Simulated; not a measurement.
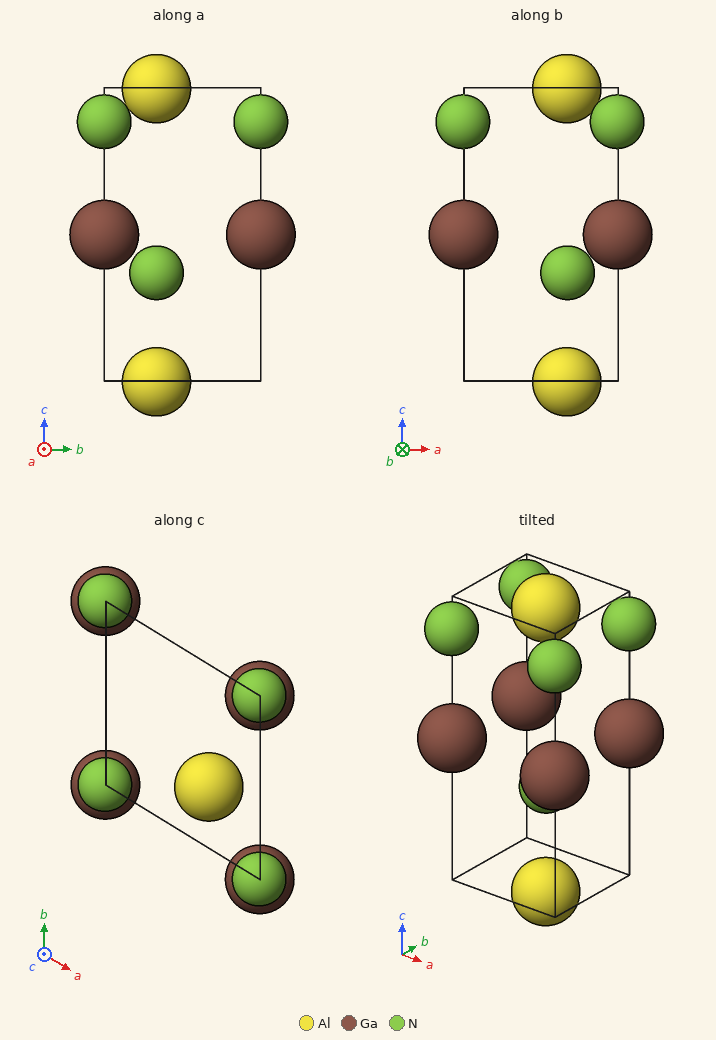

This spheres-only model is shown along the a axis, along the b axis, along the c axis and slightly off an axis. The unit cell is outlined; an atom on or near a face, edge or corner is repeated at each equivalent position.

Lattice parameters: a = 3.1439 Å, b = 3.1916 Å, c = 5.0930 Å, α = 90.000°, β = 90.000°, γ = 121.509°.

> Write down what is shown as a CIF in P1 with every atom of the cell, with free fractional coordinates to two decimals.

```cif
data_structure
_symmetry_space_group_name_H-M 'P 1'
_symmetry_Int_Tables_number 1
_cell_length_a 3.1439
_cell_length_b 3.1916
_cell_length_c 5.0930
_cell_angle_alpha 90.000
_cell_angle_beta 90.000
_cell_angle_gamma 121.509
_cell_volume 43.57
loop_
_atom_site_label
_atom_site_type_symbol
_atom_site_fract_x
_atom_site_fract_y
_atom_site_fract_z
_atom_site_occupancy
Al1 Al 0.67 0.33 0.00 1
Ga1 Ga 0.00 0.00 0.50 1
N1 N 0.67 0.33 0.37 1
N2 N 0.99 0.00 0.88 1
```

The structure was taken from a structure type filled with these elements by a generator (whether the compound takes this form wasn't checked). The cell was then strained or its atoms displaced on purpose. It was run through an electronic-structure code as a DFT input.

At this level of theory the cell isn't at rest (compressed, at 5 GPa), so its distances can differ from those at equilibrium, the more so the softer the solid.

Cost: the PBE single point behind this (4 atoms in its input) took 11 s (wall time) on 4 threads (processor not recorded). Command: `dft run input.yaml --threads 4 --pin off --max-ram 3686MiB --backend cpu --events-out ev --progress --plain --runs-dir out`. The program was a development build.
